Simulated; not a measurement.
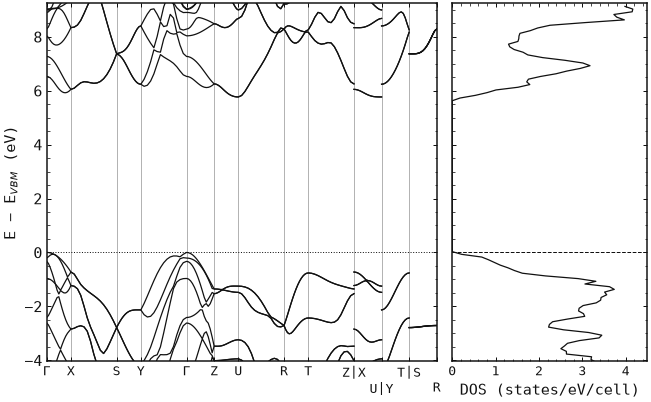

Band structure and density of states. Energies are counted from the top of the valence band.

**Which system does the plot belong to?**
A. MgS, space group P6_3mc (No. 186), 8 atoms in the cell; PBE
B. BeAu, space group Fm-3m, 2 atoms in the cell; PBE
C. GaSb, space group C2/m (No. 12), 4 atoms in the cell; PBE
D. BN, space group Pnma (No. 62), 8 atoms in the cell; PBE

D. The bands leave a gap. The gap along this path is 5.77 eV and indirect, from the valence-band top at Γ to the conduction-band bottom at U; the smallest direct gap is 6.25 eV, between Γ and X. Points of the k mesh off the path narrow it to 5.66 eV. The top valence level at Γ is a single band, not degenerate (spin aside). The top valence band spans 2.8 eV and the lowest conduction band 2.5 eV. A primitive orthorhombic lattice: the path Γ–X–S–Y–Γ–Z–U–R–T–Z|X–U|Y–T|S–R runs through the special points of its Brillouin zone.

Computed with an electronic-structure code: DFT PBE, scalar-relativistic, plane waves, PAW, no spin polarisation, 6×10×6 k mesh, 420 eV cutoff, Gaussian smearing of 0.02 eV.

The structure is an invented one, so it need not be a known or stable phase.

Timing: 4 timed runs behind this (PBE single point; inputs of 2 to 8 atoms) took 18 s to 3.5 min of wall time each, on one thread of Arm Neoverse V1 or Arm Neoverse V2. Launch command: `dft run input.yaml --threads 1 --pin off --max-ram 2560MiB --backend cpu --events-out ev --progress --plain --runs-dir out`. The hosts were shared with other jobs. The program was a development build.
